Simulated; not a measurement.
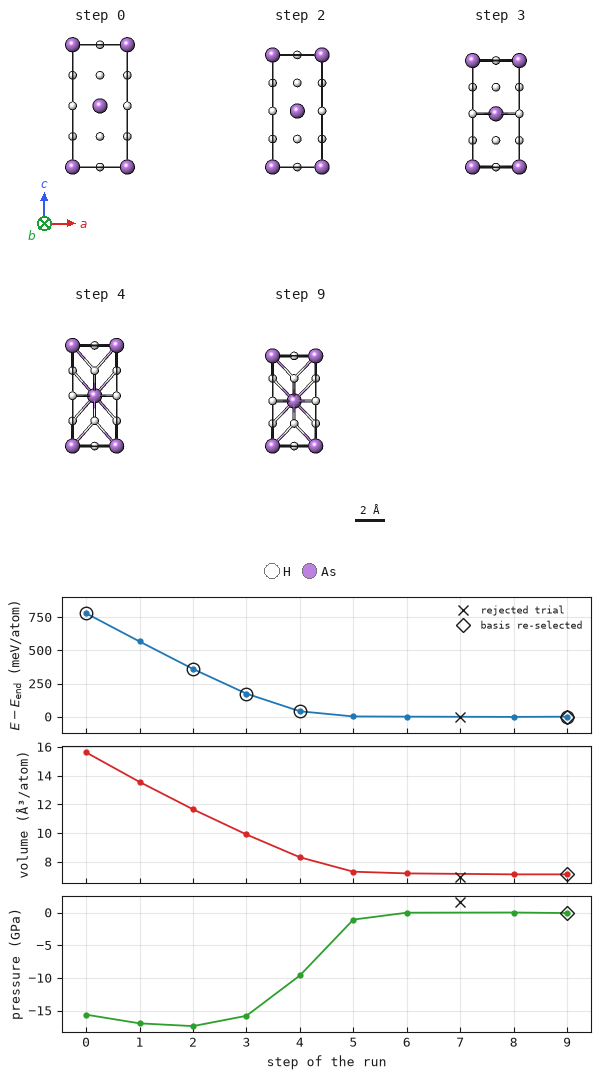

Frames of a relaxation of solid AsH$_{3}$ (built on the TiAl3 (D0_22)_139 type) (coarse preliminary run), marked on the history of the run. Style: ball-and-stick. Shown: the conventional cell (2 times the calculation's cell), along the b axis. Lengths and directions refer to the drawn axes.

Case: TiAl3 (D0_22) type (I4/mmm, No. 139).

Level of theory: DFT PBE, scalar-relativistic, plane waves, PAW. Set-up: plane-wave cutoff 420 eV; k-point mesh 6 × 6 × 6; occupations gaussian; smearing width 0.1 eV; no spin polarisation; cell and atoms relaxed; force threshold 0.04 eV/Å; at most 70 steps.

What happens along the run?

The energy falls by 779 meV per atom in 7 accepted moves (9 points after the start). All forces vanish by symmetry, so only the cell relaxes. The pressure goes from −15.62 to −0.08 GPa. The line search rejected the trial step at point 7 of the run, counted from 0. The SCF was repeated once at an unchanged geometry on a basis and grid sized afresh for the cell, which shifted the energy by 1.6 meV per atom at most. The atoms keep their places relative to the cell (all moves are under 0.005 Å). The volume changes by −54.4 %, with a = b 3.825 → 3.009 Å (−21.3 %), c 8.543 → 6.295 Å (−26.3 %). Among the contacts that change: As–As 3.825 → 3.009 Å, As–H 2.867 → 2.177 Å, As–H 2.704 → 2.128 Å. The space group stays I4/mmm (No. 139). Energy changes below include the shifts from bases selected anew. From step 0 to 2: volume −25.4 %, energy −419 meV per atom. From step 2 to 3: volume −15.1 %, energy −186 meV per atom. From step 3 to 4: volume −16.0 %, energy −133 meV per atom. From step 4 to 9: volume −14.3 %, energy −40.7 meV per atom.

Limits of the set-up: without a dispersion correction the spacing of layers or molecules that only dispersion holds together is unreliable.

A run of the PBE cell relaxation behind this (4 atoms in its input) took 12 s on one thread of Intel Xeon Platinum 8488C (Sapphire Rapids), with a peak memory of 0.38 GiB. The command was `dft run input.yaml --threads 1 --pin off --max-ram 2560MiB --backend cpu --events-out ev --progress --plain --runs-dir out`. The host was shared with other jobs. The program was a development build.
